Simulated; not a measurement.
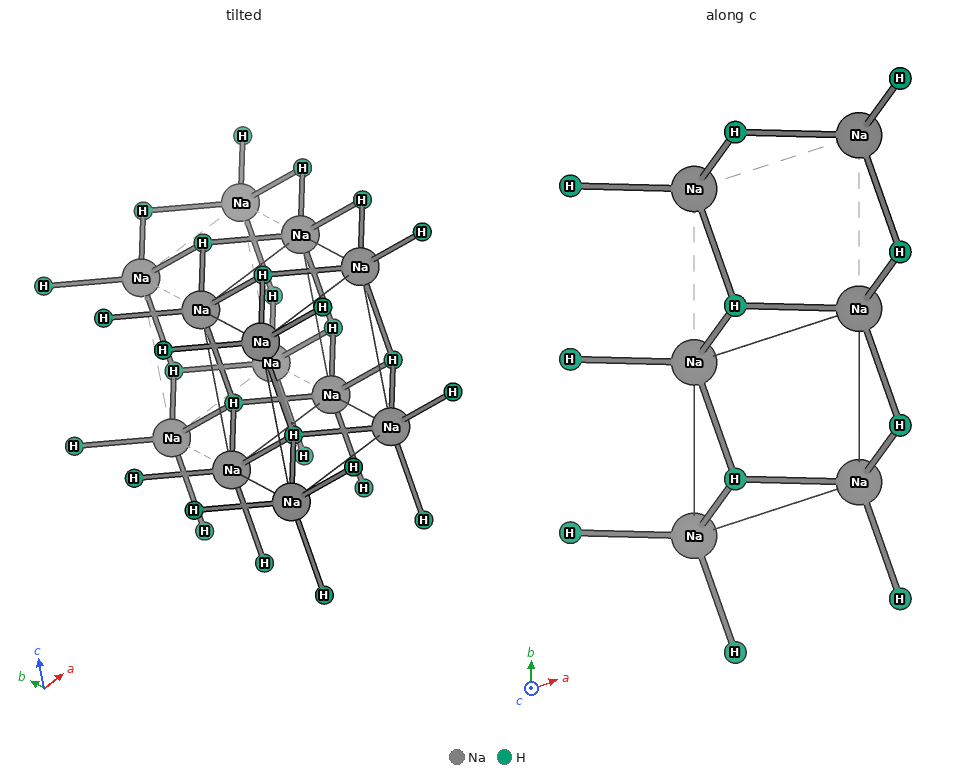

We look at a ball-and-stick model of the crystal slightly off an axis and along the c axis. The picture spans 1×2×1 cells, one simulation cell being drawn with solid lines. A few atoms beyond the faces are included.

Input used:
```yaml
crystal:
  lattice:
    - [0.0, 2.6228902666, 2.5542353627]
    - [2.6228902666, 0.0, 2.5542353627]
    - [2.6228902666, 2.6228902666, 0.0]
  atoms:
    - { symbol: Na, position: [0.0, 0.0, 0.0] }
    - { symbol: H, position: [0.25, 0.25, 0.25] }
kpoints:
  mp_grid: { grid: [6, 6, 6] }
hamiltonian:
  xc: pbe
scf:
  occupations: { method: fixed }
gw:
  n_empty_bands: 146
  ecut_chi: 150
  qp_bands: [v2, c2]
  qp_kpoints: band_edges
  screening: { model: contour_deformation }
```

Electronic-structure method: unnamed code, G0W0 on PBE, plane waves, PAW. Parameters: plane waves to 420 eV, a 6×6×6 grid in reciprocal space, no spin polarisation.

What does the calculation say: metal or gapped?

An insulator with a GW gap of 5.78 eV on the k-mesh; by the Kohn–Sham levels that the GW step starts from, with a gap of 3.59 eV, indirect; the smallest direct gap is 4.31 eV.

Source of the structure: a structure type filled with these elements by a generator (whether the compound takes this form wasn't checked). Earlier steps of the study may have refined or changed the cell and positions. A calculation with the program used it as input.

Cost: the run behind this (2 atoms in its input) took 3.3 min on 2 threads (processor not recorded). The program was a development build.
